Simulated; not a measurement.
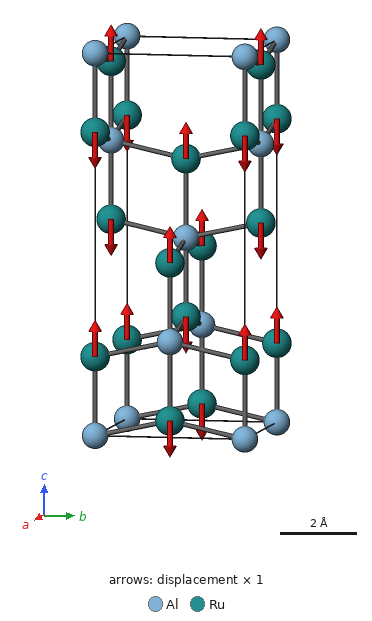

This is a relaxation of crystalline AlRu2 (built on the anatase_141 type) (coarse preliminary run). The starting structure is drawn; red arrows show the displacements (the part carried along by the change of the cell is left out), at their true length.

Style: ball-and-stick. Shown: the conventional cell (2 times the calculation's cell), slightly off an axis. Lengths and directions refer to the drawn axes.

Case: anatase type (I4_1/amd, No. 141).

Theory: DFT PBE, scalar-relativistic, plane waves, PAW.

The input:
```yaml
crystal:
  lattice:
    - [-2.041992888, 2.041992888, 5.1327662711]
    - [2.041992888, -2.041992888, 5.1327662711]
    - [2.041992888, 2.041992888, -5.1327662711]
  atoms:
    - { symbol: Al, position: [0.0, 0.0, 0.0] }
    - { symbol: Al, position: [0.75, 0.25, 0.5] }
    - { symbol: Ru, position: [0.2066, 0.2066, 0.0] }
    - { symbol: Ru, position: [0.9566, 0.4566, 0.5] }
    - { symbol: Ru, position: [0.5434, 0.0434, 0.5] }
    - { symbol: Ru, position: [0.7934, 0.7934, 0.0] }
basis:
  ecutwfc: 420
kpoints:
  mp_grid: { grid: [6, 6, 6] }
hamiltonian:
  xc: pbe
scf:
  occupations: { method: gaussian, width: 0.1 }
  lower_state_search: "off"
output:
  forces: true
  stress: true
  eigenvalues: true
relax:
  adjacent_minimum: "off"
  f_tol: 0.04
  max_steps: 70
  cell: { stress_tol: 0.4 }
```

Run as
```bash
dft run input.yaml --threads 1 --pin off --max-ram 2560MiB --backend cpu --events-out ev --progress --plain --runs-dir out
```

> Which element moves most?

Ruthenium: up to 0.99 Å, against 0.00 Å for aluminium.

> What did the optimiser do to the structure, and how much energy did it gain?

The largest moves relative to the cell, 0.99 Å, are those of Ru3, Ru4, Ru5 and Ru6. Ru6 goes along −c. Al stays in place. The drawn cell changes as follows: a = b 4.084 → 4.809 Å (+17.7 %), c 10.266 → 7.875 Å (−23.3 %); the volume changes by +6.3 %. Near-neighbour distances that change, for instance: Ru3–Ru6 6.024 → 2.637 Å, Ru3–Ru5 4.015 → 2.495 Å, Ru3–Ru5 (another image) 2.641 → 4.058 Å, Al1–Ru3 2.121 → 2.619 Å. New near contacts form: Ru3–Ru5 (4.02 → 2.50 Å), Ru3–Ru6 (6.02 → 2.64 Å), Ru4–Ru5 (6.02 → 2.64 Å), Ru4–Ru6 (4.02 → 2.50 Å). Bond angles that change, for instance: Ru3–Al1–Ru4 102.3° → 74.9°, Ru3–Al1–Ru5 77.7° → 105.1°, Al1–Ru4–Al2 102.3° → 74.9°. The space group stays I4_1/amd (No. 141). The energy falls by 1993 meV per atom in 14 accepted moves (16 points after the start). Largest force component: 4.9 eV/Å at the start, 0.0011 eV/Å at the end. The pressure goes from 70.96 to 0.00 GPa. At 2 points the geometry stayed and the basis and grid were re-selected for the new cell (energy shift of 22.3 meV per atom at most each time). The run took 55 s on 1 thread of Intel(R) Xeon(R) 6975P-C (Granite Rapids) (shared host), peak memory 0.46 GiB.
